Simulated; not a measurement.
# Electron scattering at the Σ9 (114) boundary in bcc W with P (substitutional)

Wanted: what the Σ9 (114) boundary in bcc W with P (substitutional) costs an interconnect.

Program: an electronic-structure code. Level of theory: plane-wave DFT, PBE, PAW files; relaxation of a bicrystal slab with its lowest layers held; PAW set soft_1, in the first sound run; inputs show where later runs differ. Results are calculated unless marked as measured.

### 1. Set-up

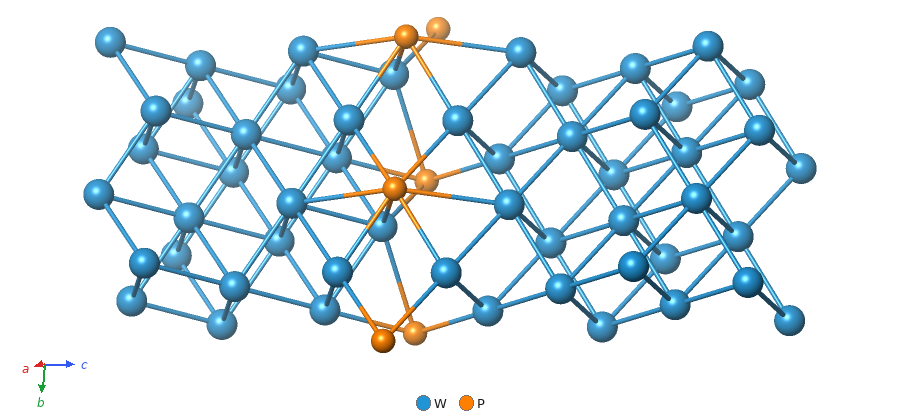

Start, viewed from the side, with the c axis across the page; tungsten blue, phosphorus orange. 1×2×1 cells are drawn. Some periodic images of atoms are drawn too.

The cell holds 25 atoms: 24 W and 1 P. Cell: a = 5.248 Å, b = 4.476 Å, c = 29.649 Å, α = 90.0°, β = 90.0°, γ = 64.8°. It derives from W. built on the (1 1 4) plane; 2 overlapping atoms removed and the grains opened by 0 Å. Vacuum lies along c.

### 2. Relaxing the bicrystal

The boundary is built by mirroring the lower grain in the boundary plane and removing any atoms that overlap; then the P is put in at the boundary. A thin bicrystal slab is relaxed first, with the lowest layers held and the upper grain free to shift and open.

Input file input.yaml:

```yaml
crystal:
  lattice:
    - [5.2482270683, 0.0, 0.0]
    - [1.9084462066, 4.0484257627, 0.0]
    - [0.0, 0.0, 29.6487628425]
  atoms:
    - { symbol: W, position: [0.8888888889, 0.0555555557, 0.1686411007] }
    - { symbol: W, position: [0.4444444445, 0.7777777779, 0.1938006838] }
    - { symbol: W, position: [0.0, 0.5000000001, 0.218960267] }
    - { symbol: W, position: [0.5555555556, 0.2222222223, 0.2441198501] }
    - { symbol: W, position: [0.1111111111, 0.9444444445, 0.2692794333] }
    - { symbol: W, position: [0.6666666667, 0.6666666667, 0.2944390164] }
    - { symbol: W, position: [0.2222222222, 0.3888888889, 0.3195985995] }
    - { symbol: W, position: [0.7777777778, 0.1111111111, 0.3447581827] }
    - { symbol: W, position: [0.3333333333, 0.8333333334, 0.3699177658] }
    - { symbol: W, position: [0.8888888889, 0.5555555556, 0.3950773489] }
    - { symbol: W, position: [0.4444444444, 0.2777777778, 0.4202369321] }
    - { symbol: P, position: [0.0, 0.0, 0.4453965152] }
    - { symbol: W, position: [0.8888888889, 0.5555555556, 0.4957156815] }
    - { symbol: W, position: [0.3333333333, 0.8333333334, 0.5208752646] }
    - { symbol: W, position: [0.7777777778, 0.1111111111, 0.5460348478] }
    - { symbol: W, position: [0.2222222222, 0.3888888889, 0.5711944309] }
    - { symbol: W, position: [0.6666666667, 0.6666666667, 0.5963540141] }
    - { symbol: W, position: [0.1111111111, 0.9444444445, 0.6215135972] }
    - { symbol: W, position: [0.5555555556, 0.2222222223, 0.6466731803] }
    - { symbol: W, position: [0.0, 0.5000000001, 0.6718327635] }
    - { symbol: W, position: [0.4444444445, 0.7777777779, 0.6969923466] }
    - { symbol: W, position: [0.8888888889, 0.0555555557, 0.7221519297] }
    - { symbol: W, position: [0.3333333334, 0.3333333334, 0.7473115129] }
    - { symbol: W, position: [0.7777777778, 0.6111111112, 0.772471096] }
    - { symbol: W, position: [0.2222222223, 0.888888889, 0.7976306792] }
kpoints:
  mp_grid: { grid: [6, 6, 1] }
hamiltonian:
  xc: pbe
  pseudopotentials: { kind: paw, paw: { folder: soft_1 } }
scf:
  occupations: { method: fermi_dirac, width: 0.1 }
relax:
  f_tol: 0.03
  max_steps: 80
  constraints: [{ sites: [0, 1, 2, 3, 4] }]
```

The run is started by

```sh
dft run input.yaml --threads 4 --pin off --max-ram 15360MiB --backend cpu --events-out ev --progress --plain --runs-dir out
```

Numbers of over 12 decimals in the logs are rounded to 6 here.

Output:

```text
Engine: dft, aarch64-unknown-linux-gnu
Pseudopotentials: kind: paw
Pseudopotential: W, paw, valence charge 14, recommended cutoff 420 eV (normal), soft_1/W.paw
Pseudopotential: P, paw, valence charge 5, recommended cutoff 420 eV (normal), soft_1/P.paw
Functional definition: PBE
  parameter kappa = 0.804
  parameter beta = 0.066725
  exchange = pbe_x(kappa = kappa, mu = beta*pi^2/3)
  correlation = pbe_c(beta = beta)
Crystal: 25 atoms, lattice volume = 629.949 Å³
Basis set: ecut = 420 eV, 12319 PW (Γ), exchange–correlation on 72×60×400 points (8 copies of the dense FFT grid, shifted against one another)
Bands: 205, of which v1, the nominal top of the filled ones, is band 171 counted from 1 (170 counted from 0)
Symmetry: 2 space group operations
Space group: Cm (ITA 8), of the structure as read, at distance tolerance 8.6e-5 Å
k-points: 13 of 36 (time reversal used)
Non-local potential: W, projectors of the file, l = 0: 3, l = 1: 2, l = 2: 2, l = 3: 1
Non-local potential: P, projectors of the file, l = 0: 2, l = 1: 2, l = 2: 1
PAW form: soft (Blöchl's): semilocal exchange-correlation on the pseudo side does not see the compensation charge
PAW one-centre angular grid: W, 590 points (default); XC on 64 Gauss nodes
PAW one-centre angular grid: P, 110 points (default); XC on 64 Gauss nodes
Initial density: superposition of atomic densities (neutral atoms: chi_scale 0, normalization atom)
Initial wavefunctions: pseudopotential atomic-orbital guess
Functional: x = pbe(κ = 0.804, μ = 0.219515), c = pbe(β = 0.066725)
SCF iter   1: F=—  HF=-250015.982403 eV  |F-HF|=—  |Δ(HF+E_count)|=         —  Δρ=5.71e-2  dr2=1.53e2  ethr=3.10e-3  ⟨swp⟩=8.4  Hψ=11538  notcnv=0
preconditioner: auto → LDOS  [metal: Δε(μ)=0.011 eV  Ē_g=5.112 eV  σ=0.100 eV  W_gap=0.03  n_scr=148 (ndim 8)  ℏωp=18.1 eV  f_vac=0.281  D(μ)=16.79/eV (n_scr^D=114)  β→1.0]
SCF iter   2: F=—  HF=-250015.022331 eV  |F-HF|=—  |Δ(HF+E_count)|=   9.60e-1  Δρ=5.70e-2  dr2=3.23e2  ethr=3.10e-3  ⟨swp⟩=12.4  Hψ=12546  notcnv=0  defer=11
SCF iter   3: F=—  HF=-250004.406739 eV  |F-HF|=—  |Δ(HF+E_count)|=    1.06e1  Δρ=1.09e-2  dr2=4.66e0  ethr=3.10e-3  ⟨swp⟩=8.4  Hψ=7908  notcnv=0  defer=7
SCF iter   4: F=—  HF=-250004.160633 eV  |F-HF|=—  |Δ(HF+E_count)|=   2.46e-1  Δρ=3.21e-3  dr2=2.27e-1  ethr=1.37e-3  ⟨swp⟩=5.1  Hψ=4797  notcnv=0  defer=6
SCF iter   5: F=—  HF=-250004.121042 eV  |F-HF|=—  |Δ(HF+E_count)|=   3.96e-2  Δρ=1.01e-3  dr2=4.44e-2  ethr=6.64e-5  ⟨swp⟩=5.0  Hψ=5018  notcnv=0  defer=6
SCF iter   6: F=—  HF=-250004.121131 eV  |F-HF|=—  |Δ(HF+E_count)|=   8.86e-5  Δρ=5.48e-4  dr2=7.55e-3  ethr=1.30e-5  ⟨swp⟩=2.3  Hψ=3777  notcnv=0  defer=2
SCF iter   7: F=—  HF=-250004.120028 eV  |F-HF|=—  |Δ(HF+E_count)|=   1.10e-3  Δρ=1.52e-4  dr2=6.26e-4  ethr=2.21e-6  ⟨swp⟩=2.5  Hψ=4275  notcnv=0  defer=1
SCF iter   8: F=—  HF=-250004.120027 eV  |F-HF|=—  |Δ(HF+E_count)|=   9.71e-7  Δρ=5.88e-5  dr2=1.23e-4  ethr=1.84e-7  ⟨swp⟩=2.8  Hψ=4400  notcnv=0
SCF iter   9: F=-250004.120027 eV  HF=-250004.120029 eV  |F-HF|=2.63e-6  |Δ(HF+E_count)|=   2.74e-6  Δρ=2.09e-5  dr2=9.72e-6  ethr=6.60e-9  ⟨swp⟩=3.7  Hψ=10162  notcnv=0
SCF 1 converged in 9 iterations: F = -250004.120027 eV  dr2 = 9.72e-6
  greatest PAW one-centre occupation: 0.999 electrons in one spin orbital (limit 2), on the W atom at site 15 (counted from 0), in its partial waves of l = 0
relax step   1: F+E_penalty+E_count = -250004.12002666 eV  Δ(F+E_penalty+E_count) = +0.000e0 eV  max|allowed force component| = 2.519e0 eV/Å  Δτ_max = 0.0000 Å  (9 SCF iters, dr2 threshold 2.25e-5 eV, accepted)
Initial density: handed on by an earlier stage of this run
Initial wavefunctions: those handed on with the density
iter 1 solved again at ethr=1.03e-3 eV; its pass at ethr=3.10e-3 eV (dr2=3.52e0 eV) is discarded
SCF iter   1: F=—  HF=-250005.048665 eV  |F-HF|=—  |Δ(HF+E_count)|=         —  Δρ=1.09e-2  dr2=3.66e0  ethr=1.03e-3  ⟨swp⟩=3.0  Hψ=9533  notcnv=0  defer=1
preconditioner: auto → LDOS  [metal: Δε(μ)=0.010 eV  Ē_g=4.698 eV  σ=0.100 eV  W_gap=0.02  n_scr=148 (ndim 8)  ℏωp=18.1 eV  f_vac=0.289  D(μ)=16.82/eV (n_scr^D=114)  β→1.0]
SCF iter   2: F=—  HF=-250004.914825 eV  |F-HF|=—  |Δ(HF+E_count)|=   1.34e-1  Δρ=4.50e-3  dr2=5.49e-1  ethr=1.03e-3  ⟨swp⟩=4.9  Hψ=4405  notcnv=0  defer=1
SCF iter   3: F=—  HF=-250004.849686 eV  |F-HF|=—  |Δ(HF+E_count)|=   6.51e-2  Δρ=1.54e-3  dr2=4.76e-2  ethr=1.61e-4  ⟨swp⟩=3.5  Hψ=5046  notcnv=0  defer=1
SCF iter   4: F=—  HF=-250004.839458 eV  |F-HF|=—  |Δ(HF+E_count)|=   1.02e-2  Δρ=2.99e-4  dr2=1.75e-3  ethr=1.40e-5  ⟨swp⟩=2.9  Hψ=5000  notcnv=0
SCF iter   5: F=—  HF=-250004.839579 eV  |F-HF|=—  |Δ(HF+E_count)|=   1.22e-4  Δρ=1.08e-4  dr2=1.89e-4  ethr=5.13e-7  ⟨swp⟩=2.5  Hψ=4455  notcnv=0
SCF iter   6: F=-250004.839604 eV  HF=-250004.839626 eV  |F-HF|=2.16e-5  |Δ(HF+E_count)|=   4.62e-5  Δρ=5.29e-5  dr2=5.00e-5  ethr=2.93e-8  ⟨swp⟩=2.7  Hψ=10057  notcnv=0
SCF 2 converged in 6 iterations: F = -250004.839604 eV  dr2 = 5.00e-5
  greatest PAW one-centre occupation: 0.999 electrons in one spin orbital (limit 2), on the W atom at site 21 (counted from 0), in its partial waves of l = 0
relax step   2: F+E_penalty+E_count = -250004.83960401 eV  Δ(F+E_penalty+E_count) = -7.196e-1 eV  max|allowed force component| = 1.161e0 eV/Å  Δτ_max = 0.1949 Å  (6 SCF iters, dr2 threshold 1.00e-4 eV, accepted)
SCF iter   1: F=—  HF=-250005.900711 eV  |F-HF|=—  |Δ(HF+E_count)|=         —  Δρ=1.90e-2  dr2=2.36e1  ethr=3.10e-3  ⟨swp⟩=6.0  Hψ=7270  notcnv=0
preconditioner: auto → LDOS  [metal: Δε(μ)=0.008 eV  Ē_g=4.730 eV  σ=0.100 eV  W_gap=0.02  n_scr=148 (ndim 8)  ℏωp=18.1 eV  f_vac=0.294  D(μ)=16.81/eV (n_scr^D=114)  β→1.0]
SCF iter   2: F=—  HF=-250005.501405 eV  |F-HF|=—  |Δ(HF+E_count)|=   3.99e-1  Δρ=5.22e-3  dr2=5.02e-1  ethr=3.10e-3  ⟨swp⟩=2.0  Hψ=3362  notcnv=0
SCF iter   3: F=—  HF=-250005.456982 eV  |F-HF|=—  |Δ(HF+E_count)|=   4.44e-2  Δρ=3.12e-3  dr2=2.28e-1  ethr=1.47e-4  ⟨swp⟩=3.1  Hψ=5564  notcnv=0
SCF iter   4: F=—  HF=-250005.426035 eV  |F-HF|=—  |Δ(HF+E_count)|=   3.09e-2  Δρ=4.23e-4  dr2=3.26e-3  ethr=6.69e-5  ⟨swp⟩=2.2  Hψ=3863  notcnv=0
SCF iter   5: F=—  HF=-250005.425027 eV  |F-HF|=—  |Δ(HF+E_count)|=   1.01e-3  Δρ=1.68e-4  dr2=4.04e-4  ethr=9.57e-7  ⟨swp⟩=2.9  Hψ=4655  notcnv=0
SCF iter   6: F=—  HF=-250005.425092 eV  |F-HF|=—  |Δ(HF+E_count)|=   6.54e-5  Δρ=7.36e-5  dr2=9.32e-5  ethr=1.19e-7  ⟨swp⟩=2.1  Hψ=3669  notcnv=0
SCF iter   7: F=-250005.425084 eV  HF=-250005.425089 eV  |F-HF|=4.26e-6  |Δ(HF+E_count)|=   3.54e-6  Δρ=2.19e-5  dr2=9.74e-6  ethr=2.47e-8  ⟨swp⟩=5.0  Hψ=8569  notcnv=0
SCF 3 converged in 7 iterations: F = -250005.425084 eV  dr2 = 9.74e-6
relax step   3: F+E_penalty+E_count = -250005.42508435 eV  Δ(F+E_penalty+E_count) = -5.855e-1 eV  max|allowed force component| = 5.339e-1 eV/Å  Δτ_max = 0.1948 Å  (7 SCF iters, dr2 threshold 8.43e-5 eV, accepted)
[... from here on, the SCF cycles and remarks between the steps are left out ...]
relax step   4: F+E_penalty+E_count = -250005.73198686 eV  Δ(F+E_penalty+E_count) = -3.069e-1 eV  max|allowed force component| = 2.293e-1 eV/Å  Δτ_max = 0.1949 Å  (7 SCF iters, dr2 threshold 6.03e-5 eV, accepted)
relax step   5: F+E_penalty+E_count = -250005.91152458 eV  Δ(F+E_penalty+E_count) = -1.795e-1 eV  max|allowed force component| = 3.173e-1 eV/Å  Δτ_max = 0.2000 Å  (8 SCF iters, dr2 threshold 9.71e-6 eV, accepted)
relax step   6: F+E_penalty+E_count = -250005.97230539 eV  Δ(F+E_penalty+E_count) = -6.078e-2 eV  max|allowed force component| = 2.131e-1 eV/Å  Δτ_max = 0.1727 Å  (7 SCF iters, dr2 threshold 1.86e-5 eV, accepted)
relax step   7: F+E_penalty+E_count = -250005.97616004 eV  Δ(F+E_penalty+E_count) = -3.855e-3 eV  max|allowed force component| = 3.780e-1 eV/Å  Δτ_max = 0.0927 Å  (6 SCF iters, dr2 threshold 2.05e-5 eV, accepted)
relax step   8: F+E_penalty+E_count = -250005.98802701 eV  Δ(F+E_penalty+E_count) = -1.187e-2 eV  max|allowed force component| = 3.005e-2 eV/Å  Δτ_max = 0.0421 Å  (5 SCF iters, dr2 threshold 6.45e-5 eV, accepted)
relax step   9: F+E_penalty+E_count = -250005.98803149 eV  Δ(F+E_penalty+E_count) = -4.480e-6 eV  max|allowed force component| = 3.019e-2 eV/Å  Δτ_max = 0.0000 Å  (5 SCF iters, accepted)
relax step  10: F+E_penalty+E_count = -250005.98833121 eV  Δ(F+E_penalty+E_count) = -2.997e-4 eV  max|allowed force component| = 3.412e-2 eV/Å  Δτ_max = 0.0108 Å  (6 SCF iters, accepted)
relax step  11: F+E_penalty+E_count = -250005.98854712 eV  Δ(F+E_penalty+E_count) = -2.159e-4 eV  max|allowed force component| = 7.222e-3 eV/Å  Δτ_max = 0.0039 Å  (4 SCF iters, dr2 threshold 1.16e-6 eV, accepted)
iter 1 solved again at ethr=1.46e-10 eV; its pass at ethr=3.10e-3 eV (dr2=4.98e-7 eV) is discarded
SCF iter   1: F=—  HF=-250005.988541 eV  |F-HF|=—  |Δ(HF+E_count)|=         —  Δρ=7.04e-6  dr2=4.98e-7  ethr=1.46e-10  ⟨swp⟩=2.0  Hψ=6342  notcnv=0
SCF iter   2: F=—  HF=-250005.988547 eV  |F-HF|=—  |Δ(HF+E_count)|=   6.40e-6  Δρ=5.00e-6  dr2=3.31e-7  ethr=1.46e-10  ⟨swp⟩=2.1  Hψ=4884  notcnv=0
SCF iter   3: F=-250005.988547 eV  HF=-250005.988547 eV  |F-HF|=3.32e-9  |Δ(HF+E_count)|=   6.94e-8  Δρ=8.94e-7  dr2=9.10e-9  ethr=2.93e-11  ⟨swp⟩=2.5  Hψ=10290  notcnv=0
SCF 12 converged in 3 iterations: F = -250005.988547 eV  dr2 = 9.10e-9
relax step  12: F+E_penalty+E_count = -250005.98854742 eV  Δ(F+E_penalty+E_count) = -3.037e-7 eV  max|allowed force component| = 7.436e-3 eV/Å  Δτ_max = 0.0000 Å  (3 SCF iters, accepted)
SCF converged after 3 iterations
Free energy (F): -250005.988547 eV
Harris-Foulkes:  -250005.988547 eV  (|F-HF|=3.32e-9)
Internal energy: -250005.451228 eV  (E = F + TS)
E sigma→0 (E₀):  -250005.719888 eV
Entropy (-TS):   -0.537320 eV (-21.493 meV/atom)
Fermi energy:    12.330549 eV
--- Per-component energies (eV) ---
  E_band       = -5332.417269
  E_kinetic    = 10169.030746
  E_local      = -329488.039722  (includes V_loc(G=0)·N_el)
  E_nonlocal   = -573.507481
  E_hartree    = 162028.623207
  E_xc         = -6481.475680
  E_vxc        = -5591.724996  (∫ρ·V_xc dr)
  E_paw        = -206425.238971  (= ΣΔE_a)
  E_vpaw       = -3905.436519  (= ΣTr[D̂ρ^β])
  E_aug_tail   = 0.003581  (compensation charges beyond the density's cutoff)
  E_ewald      = 120765.153092
  E_smearing   = -0.537320  (= −TS)
  E_closure    = 0.000000  (closes the sum)
  Σ components = -250005.988547   (vs F -250005.988547, Δ=0.00e0)
--- Forces (eV/Å), atoms counted from 1 ---
  atom   1  W      0.05142154    -0.02424035     2.57903049
  atom   2  W     -0.36015598     0.16977916    -0.01983644
  atom   3  W      0.00469856    -0.00221492    -1.27284912
  atom   4  W      0.08212691    -0.03871499    -1.23206610
  atom   5  W      0.22589705    -0.10648889    -0.04426200
  atom   6  W      0.00067999    -0.00032055     0.00134555
  atom   7  W      0.00116204    -0.00054779    -0.00310937
  atom   8  W     -0.00270140     0.00127345    -0.00604237
  atom   9  W     -0.00326163     0.00153755    -0.00296451
  atom  10  W      0.00202437    -0.00095430    -0.00108637
  atom  11  W      0.00358767    -0.00169124    -0.00045956
  atom  12  P      0.00089846    -0.00042354     0.00285641
  atom  13  W     -0.00328390     0.00154804    -0.00743613
  atom  14  W      0.00217671    -0.00102611    -0.00062862
  atom  15  W      0.00041210    -0.00019427    -0.00147128
  atom  16  W     -0.00305835     0.00144172    -0.00197318
  atom  17  W     -0.00005995     0.00002826     0.00458648
  atom  18  W      0.00128784    -0.00060709     0.00165863
  atom  19  W     -0.00340131     0.00160340    -0.00086195
  atom  20  W      0.00048893    -0.00023048     0.00091230
  atom  21  W      0.00034824    -0.00016416     0.00107802
  atom  22  W      0.00209546    -0.00098781     0.00080026
  atom  23  W     -0.00256119     0.00120735    -0.00052697
  atom  24  W      0.00033418    -0.00015753     0.00142810
  atom  25  W     -0.00112729     0.00053141     0.00184557
  max |Σ_I F_I| component: 3.22e-5 eV/Å
--- Relaxed structure (12 steps of the walk, 12 accepted, 0 SCFs on fresh bases) ---
  F+E_penalty+E_count = -250005.98854742 eV   max|allowed force component| = 7.436e-3 eV/Å
  atoms:
    - { symbol: W, position: [0.888889, 0.055556, 0.1686411007] }
    - { symbol: W, position: [0.444444, 0.777778, 0.193801] }
    - { symbol: W, position: [2.7755575615628914e-17, 0.500000, 0.218960] }
    - { symbol: W, position: [0.5555555556, 0.222222, 0.244120] }
    - { symbol: W, position: [0.111111, 0.944444, 0.269279] }
    - { symbol: W, position: [0.663568, 0.668216, 0.294024] }
    - { symbol: W, position: [0.226135, 0.386932, 0.320088] }
    - { symbol: W, position: [0.771024, 0.114488, 0.344686] }
    - { symbol: W, position: [0.333033, 0.833484, 0.373496] }
    - { symbol: W, position: [0.892398, 0.553801, 0.390545] }
    - { symbol: W, position: [0.454324, 0.272838, 0.434828] }
    - { symbol: P, position: [-0.016997, 0.00849866, 0.434097] }
    - { symbol: W, position: [0.901236, 0.549382, 0.477561] }
    - { symbol: W, position: [0.341233, 0.829383, 0.494829] }
    - { symbol: W, position: [0.779151, 0.110425, 0.523594] }
    - { symbol: W, position: [0.231620, 0.384190, 0.548509] }
    - { symbol: W, position: [0.668131, 0.665935, 0.573939] }
    - { symbol: W, position: [0.115764, 0.942118, 0.599092] }
    - { symbol: W, position: [0.562709, 0.218646, 0.624203] }
    - { symbol: W, position: [0.010262, 0.494869, 0.649569] }
    - { symbol: W, position: [0.456686, 0.771657, 0.674805] }
    - { symbol: W, position: [0.896027, 0.051986, 0.701820] }
    - { symbol: W, position: [0.339087, 0.330457, 0.727427] }
    - { symbol: W, position: [0.765737, 0.617131, 0.748664] }
    - { symbol: W, position: [0.231853, 0.884074, 0.770615] }
```

Wall time 9.6 min (4 threads of Arm Neoverse V1, shared host); peak memory 3 GiB.

Relaxation path:

```
step  energy less that of the first step (eV)  largest force component (eV/Å)
   1                                   0.0000                          2.5190
   2                                  -0.7196                          1.1611
   3                                  -1.3051                          0.5339
   4                                  -1.6120                          0.2293
   5                                  -1.7915                          0.3173
   6                                  -1.8523                          0.2131
   7                                  -1.8561                          0.3780
   8                                  -1.8680                          0.0300
   9                                  -1.8680                          0.0302
  10                                  -1.8683                          0.0341
  11                                  -1.8685                          0.0072
  12                                  -1.8685                          0.0074
```

The run keeps the 2 symmetry operations that it works with, so distortions that break them were not tested.

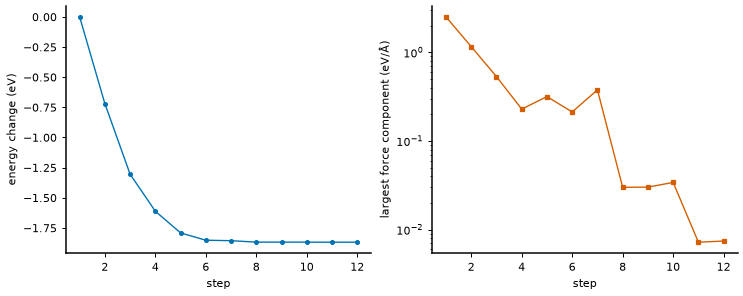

Energy and largest force along the relaxation.

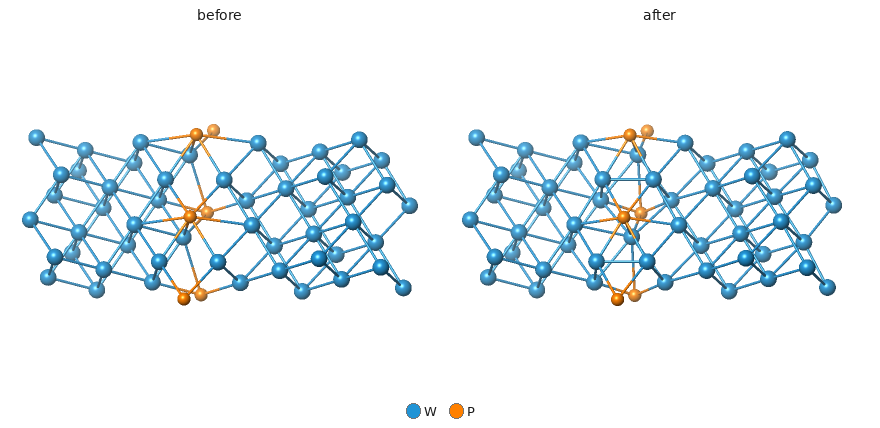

Before and after, at one scale.

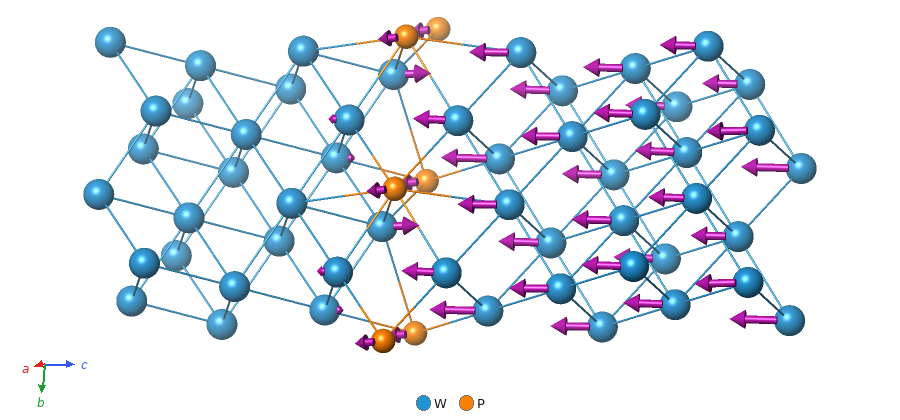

Displacements in the relaxation, exaggerated; the longest in the cell stands for 0.80 Å. 1×2×1 cells are drawn. Some periodic images of atoms are drawn too.

The atoms that moved most (Å):

```
atom      dx      dy      dz  length
 W25   0.041  -0.019  -0.801   0.802
 W14   0.034  -0.016  -0.772   0.773
 W24  -0.052   0.024  -0.706   0.708
 W16   0.040  -0.019  -0.673   0.674
 W19   0.031  -0.014  -0.666   0.667
 W15   0.006  -0.003  -0.665   0.665
 W18   0.020  -0.009  -0.665   0.665
 W17   0.006  -0.003  -0.665   0.665
```

This step gave:

* free energy: -250005.9885 eV
* energy at zero smearing: -250005.7199 eV
* Fermi energy: 12.33 eV

The largest force component on a free atom ends at 0.0074 eV/Å, under the tolerance of 0.03, after 12 steps.

(Continued in part 2 of 2.)

[Logs are printed without paths, hosts, clocks, repeated set-up lines and the standing remarks that a program may print on its own settings, such as how far it seeks lower states.]

[Hosts, paths, dates, database ids (printed as entryN), source tags and the programs' standing remarks are cut or masked in the printed files.]
